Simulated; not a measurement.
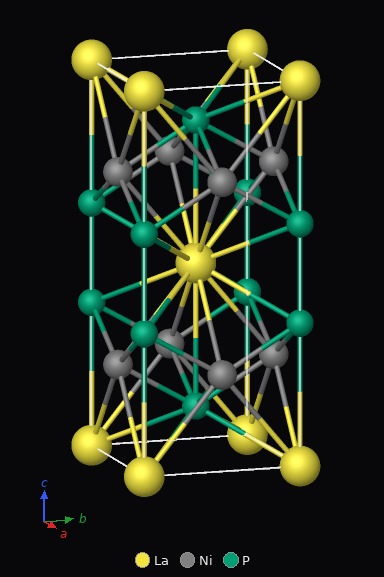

Structure drawing (ball-and-stick), viewed slightly off an axis. Atoms at the boundary of the conventional unit cell (the box) are drawn once for each face, edge or corner they touch.

Cell dimensions are a = 3.965 Å, b = 3.965 Å, c = 9.491 Å, α = 90.00°, β = 90.00°, γ = 90.00°.

The composition is LaNi2P2.

Q: State the lattice type.

A: Body-centred tetragonal.

Q: State the space group and its number.

A: I4/mmm (No. 139), with La on 2a, Ni on 4d and P on 4e.

Q: Name the structure type.

A: ThCr₂Si₂ type.

The cell started as a structure type known for this compound. It was relaxed at fixed volume with the program, DFT PBE, scalar-relativistic, plane waves, PAW.

At this level of theory the cell isn't at rest (compressed, at 5 GPa), so its distances can differ from those at equilibrium, the more so the softer the solid.

Run time: a run of the PBE fixed-volume relaxation behind this (5 atoms in its input) took 45 s of wall time on 4 threads of Arm Neoverse V2, with a peak memory of 0.76 GiB. The host was shared, so the time is rough. The program was a development build.
